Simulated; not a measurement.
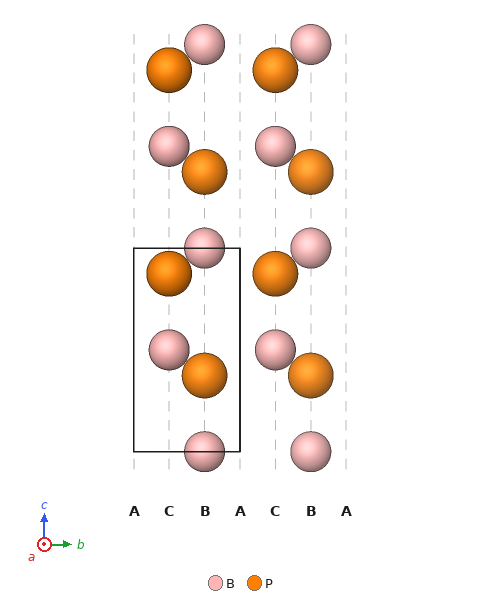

Projection along an edge of the hexagonal mesh, stacking direction c upwards. The dashed lines mark the three columns A (0, 0), B (1/3, 2/3) and C (2/3, 1/3). The sequence starts with the first layer at or above the cell's origin.

BP. Coordinates: the input geometry of an electronic-structure calculation (not necessarily at equilibrium); the starting structure was generated, so it need not be a known form of this composition.

Give the sequence of layers in one repeat, with element and column.

Answer. B(B) – P(B) – B(C) – P(C) (four layers in 5.30 Å).

Heights of the layers:

| layer | atoms (column) | height (Å) | to next (Å) |
| --- | --- | --- | --- |
| 1 | B(B) | 0.00 | 1.98 |
| 2 | P(B) | 1.98 | 0.67 |
| 3 | B(C) | 2.65 | 1.98 |
| 4 | P(C) | 4.63 | 0.67 |

Run time: the run behind this (4 atoms in its input) took 17 s of wall time on 2 threads of Intel Xeon Platinum 8488C (Sapphire Rapids). The host was shared, so the time is rough. The program was a development build.
